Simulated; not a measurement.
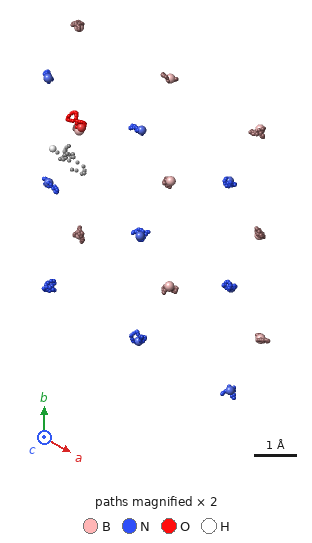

A Born-Oppenheimer molecular dynamics run of OH on hBN monolayer (20 atoms in the cell), 95 fs long. It starts from the last geometry of an earlier run, with fresh velocities. Dots mark each atom's position at evenly spaced times, in the colour of its element; spheres stand at the starting positions. The excursions are magnified 2 times. Seen along the c axis in the simulation cell, with the vacuum cut short.

Method: DFT PBE, scalar-relativistic, plane waves, PAW. Run with plane-wave cutoff 420 eV; k-point mesh 2 × 2 × 1; Fermi-Dirac smearing 0.05 eV; spin collinear; Langevin thermostat (NVT); set temperature 450 K; time step 0.5 fs; friction 0.05 per fs.

What do the traces tell about the motion?

Answer. In the second half of the run the atoms are, in the root-mean-square, this far from where they began (common drift taken out): H 0.23 Å, O 0.18 Å, N 0.15 Å, B 0.10 Å. The run lasts only 95 fs, too short to tell vibration from diffusion.

Limits of the set-up: the k-point mesh may be coarse for a cell with partly filled bands; the periodic images lie only 7.5 Å apart, so the values are limited by the cell's size.

The PBE dynamics run behind this (20 atoms in its input) took 45 min of wall time on 2 threads of Arm Neoverse V2, with a peak memory of 0.99 GiB. The command was `dft run input.yaml --threads 2 --pin off --max-ram 5120MiB --backend cpu --events-out ev --progress --plain --runs-dir out`. The host was shared, so the time is rough. The program was a development build.
